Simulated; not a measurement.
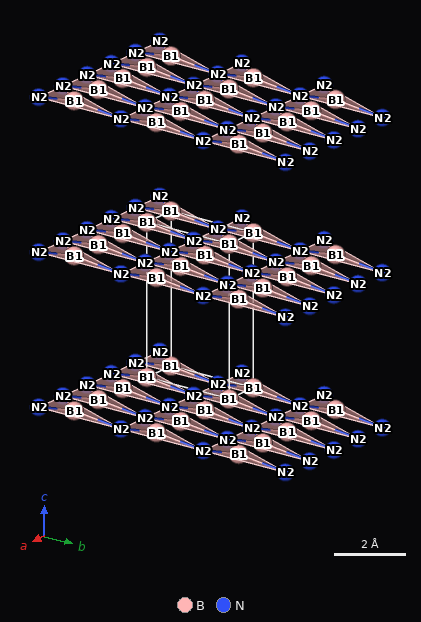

The input geometry of the first run (polyhedral view of the reduced cell, repeated 4 × 2 × 2, seen slightly off an axis; polyhedra are completed across the faces of the cell; atoms are numbered from 1 in the order of the input).

## BN: a changed input and its effect

System: BN (Cm, 2 atoms in the cell).
Method of the first run: DFT PBE, scalar-relativistic, plane waves, PAW, no spin polarisation.

The structure was made by a generator, so it may or may not be a known phase. Text and figures count atoms from 1; the logs count them from 0 in places.

## Input, the first run
```yaml
crystal:
  lattice:
    - [2.175595694, -1.2560818633, -0.0073497797]
    - [2.175595694, 1.2560818633, -0.0073497797]
    - [-1.4137592606, 0.0, 4.1827195725]
  atoms:
    - { symbol: B, position: [0.0004416291, 0.0004416291, 0.0013278914] }
    - { symbol: "N", position: [0.6671253509, 0.6671253509, 0.0013730586] }
basis:
  ecutwfc: 420
kpoints:
  mp_grid: { grid: [10, 10, 6] }
  band_path: { path: [VBM, CBM], npoints: 2 }
hamiltonian:
  xc: pbe
scf:
  occupations: { method: gaussian, width: 0.02 }
output:
  forces: false
  stress: false
  eigenvalues: true
checkpoint:
  read: start.run
  write: ck
  compress: false
  write_wavefunctions: false
  write_every: 100000
```

Launched with:
```bash
dft run input.yaml --threads 1 --pin off --max-ram 2048MiB --backend cpu --events-out ev --progress --plain --runs-dir out
```

Hardware: 1 thread of Intel Xeon (Sapphire Rapids), 192 GiB of memory available, shared host.

## Output, shortened to warnings, some set-up lines, iterations and results (the first run)
```
Warning: checkpoint.read: basis.xc_grid differs: saved 2, current 1 (points along each axis for each point of the dense box; where the key is left out runs that use forces, runs that use the stress, dielectric runs by a finite field, finite-displacement phonons, runs of phonons.displacement_patterns under a GGA or a meta-GGA, phonons by method: dfpt, dielectric runs by the response, runs on …
Basis set: ecut = 420 eV, 463 PW (Γ)
Symmetry: 2 space group operations
k-points: 172 of 600 (time reversal used)
Initial density: read from a saved state, or passed on in memory by an earlier SCF of this step, an earlier step, the calling program or the single point that the run made first
[...]
SCF iter   1: F=—  HF=-542.430301 eV  |F-HF|=—  |Δ(HF+E_count)|=         —  Δρ=4.49e-6  dr2=1.44e-9  ethr=7.82e-8  ⟨swp⟩=3.1  Hψ=13888  notcnv=0
SCF iter   2: F=-542.430301 eV  HF=-542.430301 eV  |F-HF|=2.60e-9  |Δ(HF+E_count)|=   6.14e-9  Δρ=2.33e-6  dr2=3.59e-10  ethr=1.80e-11  ⟨swp⟩=4.1  Hψ=5111  notcnv=0
SCF 1 converged in 2 iterations: F = -542.430301 eV  dr2 = 3.59e-10
NSCF: frozen V_eff on 68 k-points
NSCF: frozen V_eff on 68 k-points
NSCF: frozen V_eff on 68 k-points
NSCF: frozen V_eff on 68 k-points
NSCF: frozen V_eff on 68 k-points
NSCF: frozen V_eff on 9 k-points
NSCF: frozen V_eff on 31 k-points
NSCF: frozen V_eff on 45 k-points
NSCF: frozen V_eff on 12 k-points
NSCF: frozen V_eff on 11 k-points
NSCF: frozen V_eff on 11 k-points
NSCF: frozen V_eff on 7 k-points
NSCF: frozen V_eff on 6 k-points
NSCF: frozen V_eff on 7 k-points
NSCF: frozen V_eff on 7 k-points
NSCF: frozen V_eff on 7 k-points
NSCF: frozen V_eff on 14 k-points
NSCF: frozen V_eff on 14 k-points
NSCF: frozen V_eff on 6 k-points
NSCF: frozen V_eff on 6 k-points
NSCF: frozen V_eff on 6 k-points
NSCF: frozen V_eff on 7 k-points
NSCF: frozen V_eff on 6 k-points
NSCF: frozen V_eff on 7 k-points
NSCF: frozen V_eff on 7 k-points
NSCF: frozen V_eff on 7 k-points
NSCF: frozen V_eff on 6 k-points
NSCF: frozen V_eff on 11 k-points
NSCF: frozen V_eff on 3 k-points
NSCF: frozen V_eff on 4 k-points
NSCF: frozen V_eff on 3 k-points
SCF converged after 2 iterations
Free energy (F): -542.430301 eV
Harris-Foulkes:  -542.430301 eV  (|F-HF|=2.60e-9)
Internal energy: -542.430301 eV  (E = F + TS)
E sigma→0 (E₀):  -542.430301 eV
Fermi energy:    4.676206 eV
--- Per-component energies (eV) ---
  E_band       = -36.531528
  E_kinetic    = 182.755443
  E_local      = -479.536225  (includes V_loc(G=0)·N_el)
  E_nonlocal   = 57.705234
  E_hartree    = 169.714275
  E_xc         = -92.003231
  E_vxc        = -114.111628  (∫ρ·V_xc dr)
  E_paw        = -206.755690  (= ΣΔE_a)
  E_vpaw       = -22.772788  (= ΣTr[D̂ρ^β])
  E_aug_tail   = 0.000100  (compensation charges beyond the density's cutoff)
  E_ewald      = -174.310207
  E_smearing   = -0.000000  (= −TS)
  E_closure    = -0.000000  (closes the sum)
  Σ components = -542.430301   (vs F -542.430301, Δ=0.00e0)
```

For the second run the input was changed thus:
```diff
-  ecutwfc: 420
+  ecutwfc: 500
-  xc: pbe
+  xc: r2scan
```

Predict how the results change.

The total energies belong to different methods, so their difference says nothing on which is more stable or more accurate. The gap on the mesh goes from 4.52 to 4.76 eV. The functional changes from PBE to r2SCAN. The plane waves at Γ go from 463 to 571. On the same kind of shared host the second run took about 2.7 times as long.

## Output, shortened to warnings, some set-up lines, iterations and results (the second run)
```
Basis set: ecut = 500 eV, 571 PW (Γ), exchange–correlation on 80×80×144 points (64 copies of the dense FFT grid, shifted against one another)
Symmetry: 2 space group operations
k-points: 172 of 600 (time reversal used)
Initial density: read from a saved state, or passed on in memory by an earlier SCF of this step, an earlier step, the calling program or the single point that the run made first
[...]
SCF iter   1: F=—  HF=-544.102115 eV  |F-HF|=—  |Δ(HF+E_count)|=         —  Δρ=1.29e-5  dr2=2.53e-8  dr2_τ=4.43e-10  ethr=8.56e-8  ⟨swp⟩=3.1  Hψ=14208  notcnv=0
SCF iter   2: F=-544.102115 eV  HF=-544.102115 eV  |F-HF|=1.88e-9  |Δ(HF+E_count)|=  9.92e-10  Δρ=6.37e-6  dr2=3.21e-9  dr2_τ=6.50e-10  ethr=3.16e-10  ⟨swp⟩=3.3  Hψ=5270  …
SCF 1 converged in 2 iterations: F = -544.102115 eV  dr2 = 3.21e-9
NSCF: frozen V_eff on 68 k-points
NSCF: frozen V_eff on 68 k-points
NSCF: frozen V_eff on 68 k-points
NSCF: frozen V_eff on 68 k-points
NSCF: frozen V_eff on 68 k-points
NSCF: frozen V_eff on 9 k-points
NSCF: frozen V_eff on 24 k-points
NSCF: frozen V_eff on 33 k-points
NSCF: frozen V_eff on 12 k-points
NSCF: frozen V_eff on 11 k-points
NSCF: frozen V_eff on 11 k-points
NSCF: frozen V_eff on 7 k-points
NSCF: frozen V_eff on 6 k-points
NSCF: frozen V_eff on 7 k-points
NSCF: frozen V_eff on 7 k-points
NSCF: frozen V_eff on 7 k-points
NSCF: frozen V_eff on 14 k-points
NSCF: frozen V_eff on 14 k-points
NSCF: frozen V_eff on 8 k-points
NSCF: frozen V_eff on 6 k-points
NSCF: frozen V_eff on 7 k-points
NSCF: frozen V_eff on 6 k-points
NSCF: frozen V_eff on 7 k-points
NSCF: frozen V_eff on 7 k-points
NSCF: frozen V_eff on 7 k-points
NSCF: frozen V_eff on 6 k-points
NSCF: frozen V_eff on 11 k-points
NSCF: frozen V_eff on 10 k-points
NSCF: frozen V_eff on 7 k-points
NSCF: frozen V_eff on 6 k-points
NSCF: frozen V_eff on 4 k-points
NSCF: frozen V_eff on 3 k-points
NSCF: frozen V_eff on 3 k-points
SCF converged after 2 iterations
Free energy (F): -544.102115 eV
Harris-Foulkes:  -544.102115 eV  (|F-HF|=1.88e-9)
Internal energy: -544.102115 eV  (E = F + TS)
E sigma→0 (E₀):  -544.102115 eV
Fermi energy:    4.533049 eV
--- Per-component energies (eV) ---
  E_band       = -41.429776
  E_kinetic    = 182.836052
  E_local      = -478.893335  (includes V_loc(G=0)·N_el)
  E_nonlocal   = 56.908019
  E_hartree    = 169.882727
  E_xc         = -90.726752
  E_vxc        = -125.927902  (∫ρ·V_xc dr)
  E_paw        = -209.750633  (= ΣΔE_a)
  E_vpaw       = -23.424438  (= ΣTr[D̂ρ^β])
  E_aug_tail   = 0.000021  (compensation charges beyond the density's cutoff)
  E_vtau       = 7.305911  (kinetic-family band-sum trace: ∫τ·v_τ [+ j·A + Jᵃ·Aᵃ] dr)
  E_ewald      = -174.310207
  E_core_change = -0.048007  (= ΣΔE_core)
  E_smearing   = -0.000000  (= −TS)
  E_closure    = 0.000000  (closes the sum)
  Σ components = -544.102115   (vs F -544.102115, Δ=0.00e0)
```

## The two runs side by side

| quantity | the first run | the second run |
| --- | --- | --- |
| outcome | converged | converged |
| free energy per atom (eV) | −271.2152 | −272.0511 |
| gap on the mesh (eV) | 4.52 | 4.76 |
| irreducible k-points | 172 | 172 |
| plane waves at Γ | 463 | 571 |
| wall time (shared host) | 5.5 s | 15 s |
